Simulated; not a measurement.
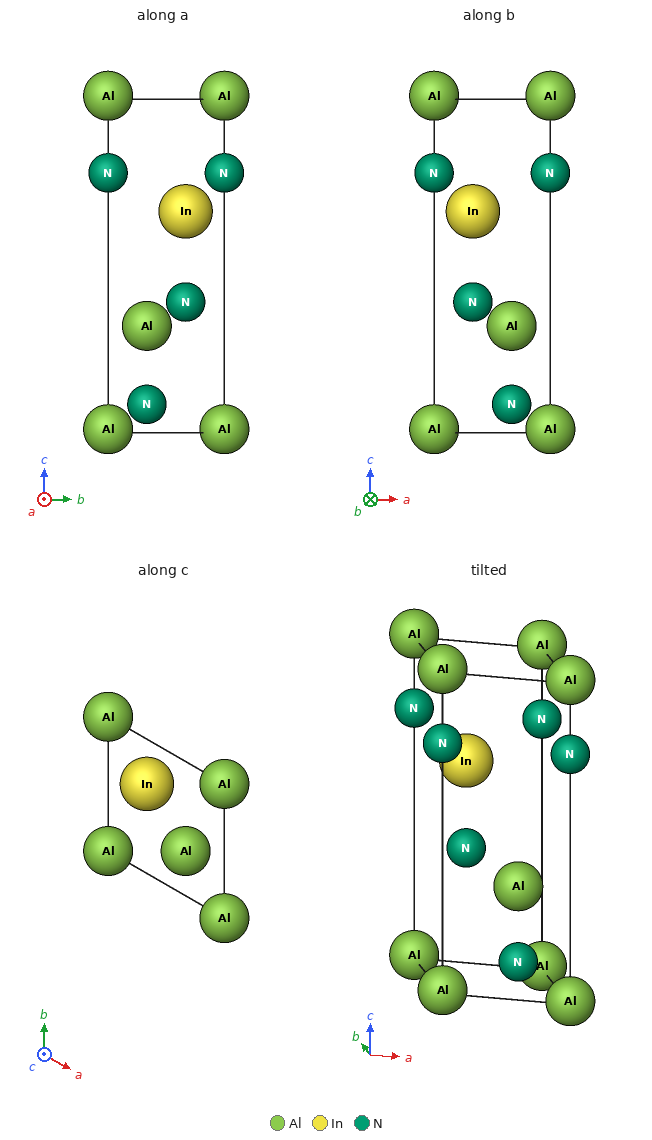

The crystal in a spheres-only representation, seen along the a axis, along the b axis, along the c axis and slightly off an axis. The wireframe shows the conventional unit cell.

Lattice parameters: a = 3.2545 Å, b = 3.2545 Å, c = 8.0833 Å, α = 90.000°, β = 90.000°, γ = 120.000°.

Q: Put the structure into a CIF with its space group and independent sites, with free fractional coordinates to two decimals.

A:
```cif
data_structure
_symmetry_space_group_name_H-M 'P 3 m 1'
_symmetry_Int_Tables_number 156
_cell_length_a 3.2545
_cell_length_b 3.2545
_cell_length_c 8.0833
_cell_angle_alpha 90.000
_cell_angle_beta 90.000
_cell_angle_gamma 120.000
_cell_volume 74.14
loop_
_atom_site_label
_atom_site_type_symbol
_atom_site_symmetry_multiplicity
_atom_site_Wyckoff_symbol
_atom_site_fract_x
_atom_site_fract_y
_atom_site_fract_z
_atom_site_occupancy
Al1 Al 1 a 0.00 0.00 0.01 1
Al2 Al 1 c 0.6667 0.3333 0.32 1
In1 In 1 b 0.3333 0.6667 0.66 1
N1 N 1 a 0.00 0.00 0.78 1
N2 N 1 b 0.3333 0.6667 0.39 1
N3 N 1 c 0.6667 0.3333 0.08 1
```

It derives from a structure type filled with these elements by a generator (whether the compound takes this form wasn't checked). Earlier steps of the study may have refined or changed the cell and positions. It went into a calculation with the program.

Timing: the PBE single point behind this (6 atoms in its input) needed 4.4 min (wall time) on one thread of Intel Xeon at 2.5 GHz (Skylake/Cascade Lake), with a peak memory of 0.56 GiB. Launch command: `dft run input.yaml --threads 1 --pin off --max-ram 2560MiB --backend cpu --events-out ev --progress --plain --runs-dir out`. The host was shared with other jobs. The program was a development build.
